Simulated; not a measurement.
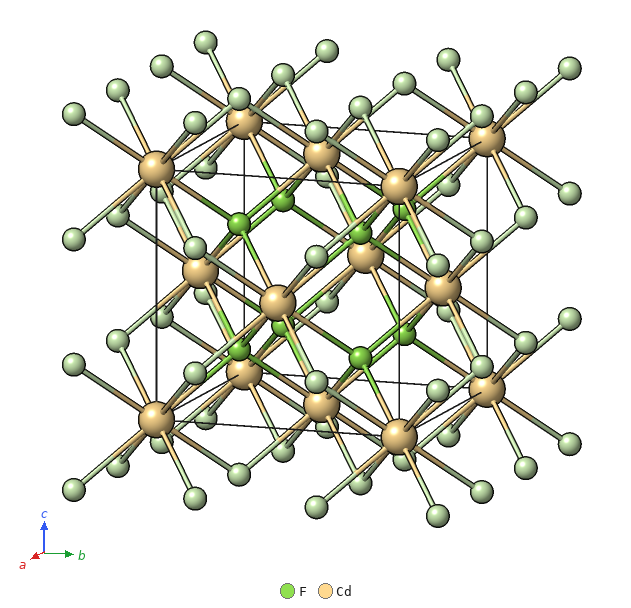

Crystal structure, ball-and-stick style, seen slightly off an axis. The drawn cell (a repeat of the simulation cell) is outlined; an atom on or near a face, edge or corner is repeated at each equivalent position. Outside the box, the atoms bonded to those within are drawn, in fainter colours.

CdF2, a = 5.388 Å, b = 5.388 Å, c = 5.334 Å, α = 90.00°, β = 90.00°, γ = 90.00°. Strictly the space group is I4/mmm (No. 139, within 0.01 Å). It is a distorted form of a face-centred cubic structure, space group Fm-3m (No. 225) within 0.25 Å: fluorite (CaF₂ type). Provenance: a structure type filled with these elements by a generator (whether the compound takes this form wasn't checked). The cell was then strained or its atoms displaced on purpose. It was run through an electronic-structure code as a DFT input.

This one geometry was computed with an electronic-structure code (DFT, plane waves, PAW) at three levels of theory: PBE, HSE06 and r2SCAN. It was relaxed with r2SCAN and then strained.

### Which level gives the highest pressure at this volume, and what does that say about its equilibrium volume?

Highest: PBE (6.7 GPa), which points to the largest equilibrium volume. Lowest, with the smallest volume: r2SCAN (1.2 GPa). Levels within 0.5 GPa of each other can't be told apart.

### How does the band gap change with the level of theory?

PBE: a gap of 3.13 eV, indirect; r2SCAN: a gap of 3.82 eV, indirect; HSE06: a gap of 5.24 eV, indirect.

### Collect the results in a table.

| level | cutoff (eV) | k-mesh of the run's cell | gap (eV) | pressure (GPa) |
| --- | --- | --- | --- | --- |
| PBE | 420 | 8×8×8 | 3.13 | 6.7 |
| HSE06 | 420 | 6×6×6 | 5.24 | 2.9 |
| r2SCAN | 500 | 8×8×8 | 3.82 | 1.2 |

Gaps are taken on the k-mesh, the band path or extra points of each run.

Wall-clock times with 3 atoms in the input: PBE single point, 1.7 s; r2SCAN single point, 4.1 s; HSE06 single point, 54 s. They ran on 2 threads of Arm Neoverse V1. Launch command: `dft run input.yaml --threads 2 --pin off --max-ram 2211MiB --backend cpu --events-out ev --progress --plain --runs-dir out`. Each time covers all that its run computed. The hosts were shared with other jobs. The program was a development build.
